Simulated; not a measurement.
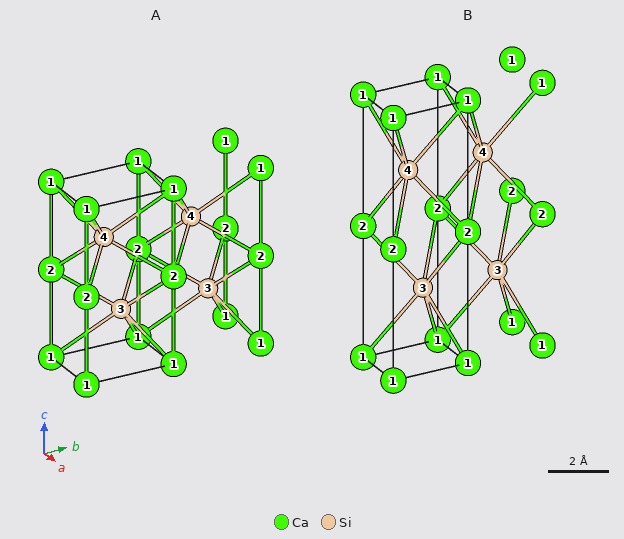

Two geometries of a crystal of CaSi (built on the nickel arsenide_194 type) (coarse preliminary run), drawn at one scale. One is the start of a relaxation, the other its converged end. A ball-and-stick model of the cell of the calculation, repeated 1 × 2 × 1 with one cell outlined, seen slightly off an axis.

Computed with an electronic-structure code, DFT PBE, scalar-relativistic, plane waves, PAW. Settings: plane-wave cutoff 420 eV; k-point mesh 6 × 6 × 4; occupations gaussian; smearing width 0.1 eV; no spin polarisation; cell and atoms relaxed; force threshold 0.04 eV/Å; at most 70 steps.

**Which one is relaxed?**

Structure B is the relaxed one. Case: nickel arsenide type (P6_3/mmc, No. 194). No atom moves by more than 0.005 Å relative to the cell. The volume changes by +9.5 %, with a = b 4.222 → 3.611 Å (−14.5 %), c 6.031 → 9.028 Å (+49.7 %). Near-neighbour distances that change, for instance: Ca1–Ca2 3.016 → 4.514 Å, Ca1–Si3 2.866 → 3.073 Å. Near contacts open: Ca1–Ca2 (3.02 → 4.51 Å). Among the angles between lasting bonds that change: Ca1–Si3–Ca2 63.5° → 94.5°, Ca1–Si3–Ca1 94.9° → 72.0°, Si3–Ca1–Si4 85.1° → 108.0°. The space group stays P6_3/mmc (No. 194). Over 12 accepted moves (14 points after the start) the energy falls by 536 meV per atom. All forces vanish by symmetry, so only the cell relaxes. The pressure goes from 10.24 to −0.05 GPa. At 2 points the geometry stayed and the basis and grid were re-selected for the new cell (energy shift of 55.8 meV per atom at most each time).

The PBE cell relaxation behind this (4 atoms in its input) took 42 s (wall time) on one thread of Intel Xeon Platinum 8259CL (Skylake/Cascade Lake), with a peak memory of 0.42 GiB. The command was `dft run input.yaml --threads 1 --pin off --max-ram 2560MiB --backend cpu --events-out ev --progress --plain --runs-dir out`. The host was shared with other jobs. The program was a development build.
